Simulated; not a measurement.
Input of the run:

```
crystal:
  lattice:
    - [0.0, 3.033, 3.033]
    - [3.033, 0.0, 3.033]
    - [3.033, 3.033, 0.0]
  atoms:
    - { symbol: O, position: [0.0, 0.0, 0.0] }
    - { symbol: Rb, position: [0.25, 0.25, 0.25] }
    - { symbol: Rb, position: [0.75, 0.75, 0.75] }
basis:
  precision: f64
  xc_grid: 2
kpoints:
  mp_grid: { grid: [4, 4, 4], shift: [0, 0, 0] }
hamiltonian:
  xc: pbe
  dispersion: none
  pseudopotentials: { kind: all_electron, nuclear_model: gaussian }
magnetization:
  spin_polarized: false
scf:
  lower_state_search: "off"
  max_iter: 200
  occupations: { method: fixed }
  convergence: { dr2_threshold: "1e-10 eV" }
output: {}
gw:
  n_empty_bands: 359
  ecut_chi: 200
  ecutfock_ratio: 1
  qp_bands: [v10, c2]
  plasmon_pole_fit_frequency: 14.06
```

What do the quasiparticle corrections do to the gap?

The gap on the mesh goes from 2.73 eV in PBE to 3.69 eV, an opening of 0.97 eV before rounding. The valence top moves by −0.68 eV and the conduction bottom by +0.28 eV.

These values hold for 359 empty bands and a screening cutoff of 200 eV on this mesh, not for the basis limit.

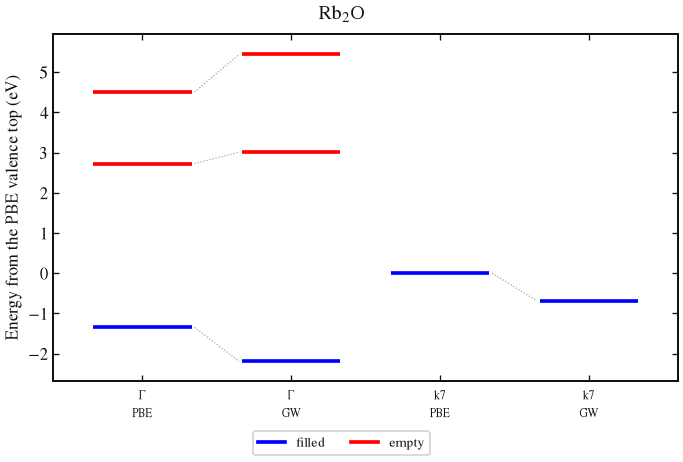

Kohn-Sham (PBE) and quasiparticle levels side by side at points of the k mesh; filled and empty levels have different colours.

(Drawn from a calculation with the program.)
